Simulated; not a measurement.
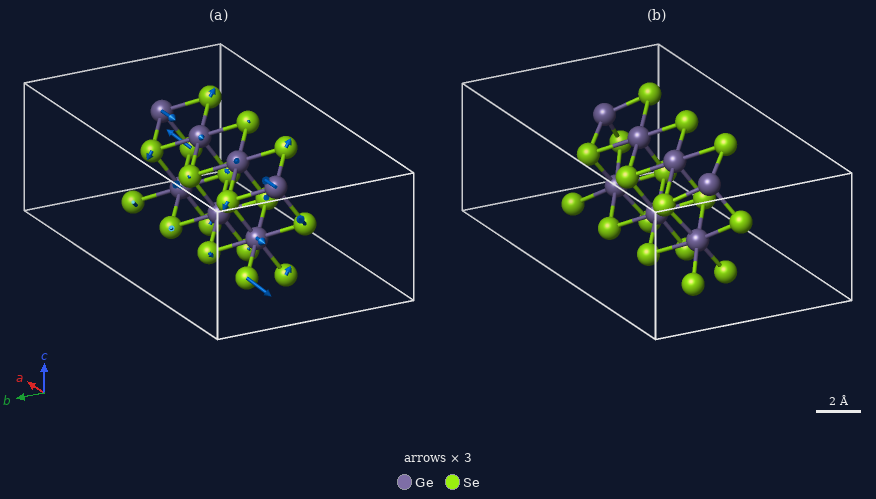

The structure of a wire of composition GeSe2 before (left) and after (right) a relaxation, at one scale. The blue arrows give the displacements, 3 times their true length.

Style: ball-and-stick. Shown: the cell of the calculation, with the vacuum cut short (origin shifted), from a free direction.

Case: armchair ribbon, 7 formula units a period.

All numbers below come from an electronic-structure code, DFT PBE, scalar-relativistic, plane waves, PAW. (plane-wave cutoff 420 eV; k-point mesh 1 × 1 × 9; occupations gaussian; smearing width 0.05 eV; no spin polarisation; cell relaxed at fixed a, b, alpha, beta, gamma; force threshold 0.02 eV/Å; at most 45 steps)

Q: Summarise the run.

A: The largest moves, 0.48 Å, are those of Se atoms. Largest moves by element: Se 0.48 Å, Ge 0.43 Å. Along the periodic axis the drawn cell goes c 6.282 → 6.271 Å (−0.2 %). Near-neighbour distances that change, for instance: Ge–Se 2.586 → 2.343 Å, Ge–Se 2.586 → 2.775 Å, Ge–Se 2.586 → 2.427 Å, Ge–Se 2.586 → 2.740 Å. Bond angles that change, for instance: Se–Ge–Se 180.0° → 143.4°, Se–Ge–Se 90.9° → 110.6°, Se–Ge–Se 89.1° → 102.0°. After 6 accepted moves (8 points after the start) the energy has fallen by 1.722 eV per cell of the calculation. Largest force component: 1.6 eV/Å at the start, 0.0092 eV/Å at the end. The line search rejected the trial step at point 5 of the run, counted from 0. At 1 point the geometry stayed and the basis and grid were re-selected for the new cell (energy shift of 0.1 meV per cell of the calculation at most each time). The run took 3.5 min on 4 threads of Intel(R) Xeon(R) 6975P-C (Granite Rapids) (shared host), peak memory 5.7 GiB.
